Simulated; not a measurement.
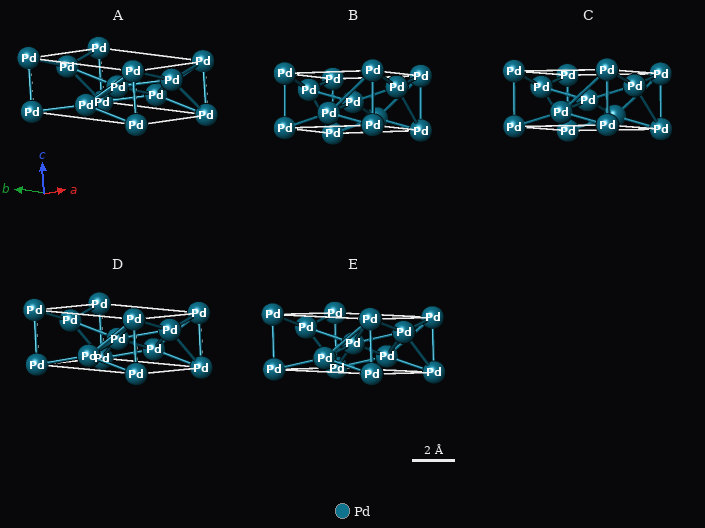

5 geometries from one relaxation of solid Pd (a generated structure, set up in I4_1/amd), in shuffled order. Style: ball-and-stick. Shown: the conventional cell (2 times the calculation's cell), from a free direction. Lengths and directions refer to the drawn axes.

Phase: beta-Sn type.

Level of theory: DFT, PBE, plane waves (420 eV) with PAW, scalar-relativistic. Set-up: plane-wave cutoff 420 eV; k-point mesh 13 × 13 × 9; occupations fermi dirac; smearing width 0.1 eV; no spin polarisation; cell and atoms relaxed; force threshold 0.01 eV/Å; at most 60 steps.

Q: Put them in the order of the run, from the start to the converged end.

A: B, C, E, D, A. They are steps 0, 5, 8, 10, 25, at +273 meV per atom, +197 meV per atom, +106 meV per atom, +72.6 meV per atom relative to the last. The largest moves relative to the cell, 0.071 Å, are those of Pd atoms. The volume changes by +4.2 %, with a = b 4.837 → 5.339 Å (+10.4 %), c 2.641 → 2.694 Å (+2.0 %), α 90.0° → 75.4°, β 90.0° → 75.4°, γ 90.0° → 110.6°. Near-neighbour distances that change, for instance: Pd–Pd 3.666 → 2.723 Å, Pd–Pd 3.126 → 2.808 Å, Pd–Pd 2.507 → 2.808 Å, Pd–Pd 2.507 → 2.705 Å. New near contacts form: Pd–Pd (3.67 → 2.72 Å). The space group (tolerance 0.01 Å) goes from I4_1/amd (No. 141) to Cmcm (No. 63). Over 21 accepted moves (25 points after the start) the energy falls by 273 meV per atom. Largest force component: 0.00011 eV/Å at the start, 0.00022 eV/Å at the end. Pressure: 15.89 GPa at the start and −0.03 GPa at the end. The line search rejected the trial step at point 21 of the run, counted from 0. At 3 points the geometry stayed and the basis and grid were re-selected for the new cell (energy shift of 38.1 meV per atom at most each time). Cost: 7.4 min on 1 thread of Intel(R) Xeon(R) Platinum 8259CL CPU @ 2.50GHz (Skylake/Cascade Lake), on a shared host, peak memory 0.72 GiB.
